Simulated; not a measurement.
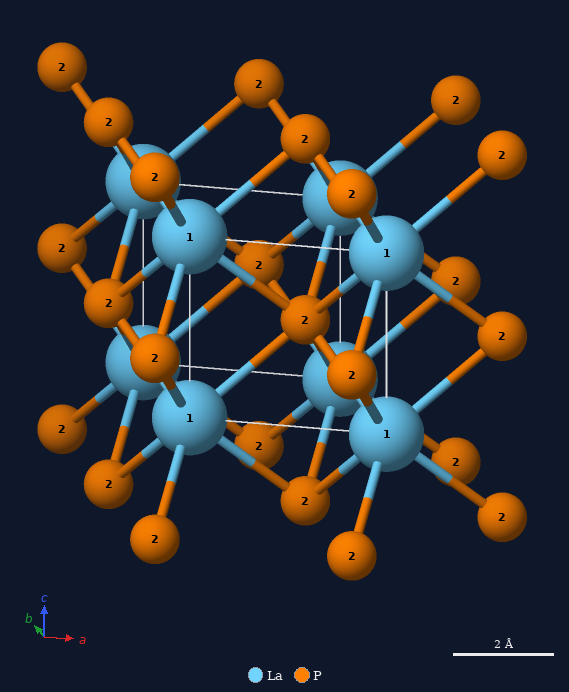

This is a crystal of LaP (built on the WC type). The picture is a ball-and-stick view of the cell of the calculation, seen slightly off an axis.

All numbers below come from DFT r2SCAN, scalar-relativistic, plane waves, PAW. (plane-wave cutoff 500 eV; k-point mesh 10 × 10 × 10; occupations gaussian; smearing width 0.05 eV; no spin polarisation)

Now this is done to it. The volume is changed by +7.0 %. The cell's shape and the atoms are relaxed at that volume.

**What is the effect?**

The energy rises by 25.5 meV per atom. The pressure goes from 0.1 to −4.0 GPa. The gap on the k-mesh: 0.05 eV before, 0.08 eV after. The volume changes by +7.0 %, with a = b 4.135 → 4.238 Å (+2.5 %), c 3.782 → 3.853 Å (+1.9 %). The atoms keep their places relative to the cell (all moves are under 0.005 Å). Among the bonded contacts that change: La–P 3.046 → 3.114 Å. The space group stays P-6m2 (No. 187).

Drawn alike, the variant:

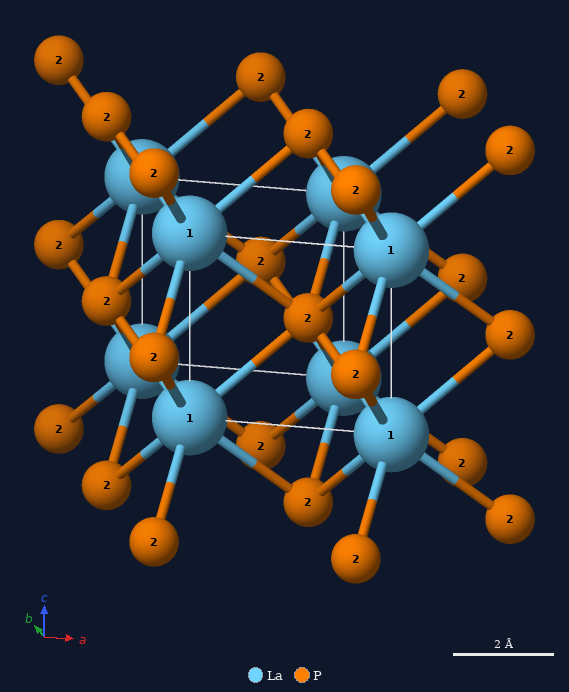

Of two timed runs behind this (r2SCAN fixed-volume relaxation; inputs of 2 atoms), the shorter took 15 s of wall time and the longer 36 s, on 2 threads of Arm Neoverse V2. The hosts were shared, and the program was a development build.
